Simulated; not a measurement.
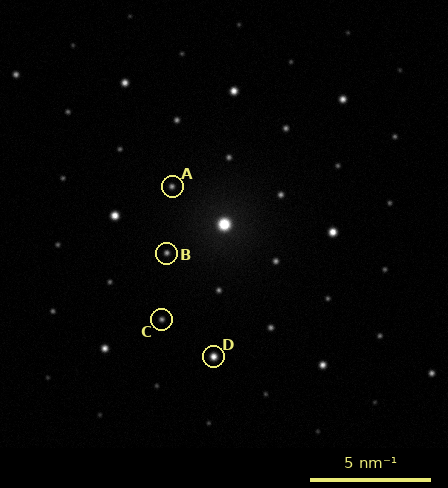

Simulated selected-area electron diffraction pattern (100 kV, kinematic approximation, thin crystal, B = 0.3 Å² for all atoms). The zone axis points towards the electron source and the pattern is seen from the source side.

The sample is NaHoTe2, space group R-3m (No. 166), a = 4.36 Å, c = 22.33 Å (hexagonal axes). Structure: the end point of a relaxation with DFT PBEsol, scalar-relativistic, plane waves, PAW; the starting structure was generated, so it need not be a known form of this composition.

Spot A is indexed 0 -1 1 and spot B 1 -1 -1.

Index the other marked spots.

C = −A + 2B = 2 -1 -3 (d = 2.092 Å). D = −2A + 2B = 2 0 -4 (d = 1.788 Å).

Find the zone axis.

The cross product of A and B is parallel to [211]; every spot obeys hu + kv + lw = 0.

Time and hardware: the PBEsol cell relaxation behind this (4 atoms in its input) needed 3.8 min on 4 threads (processor not recorded). The program was a development build.
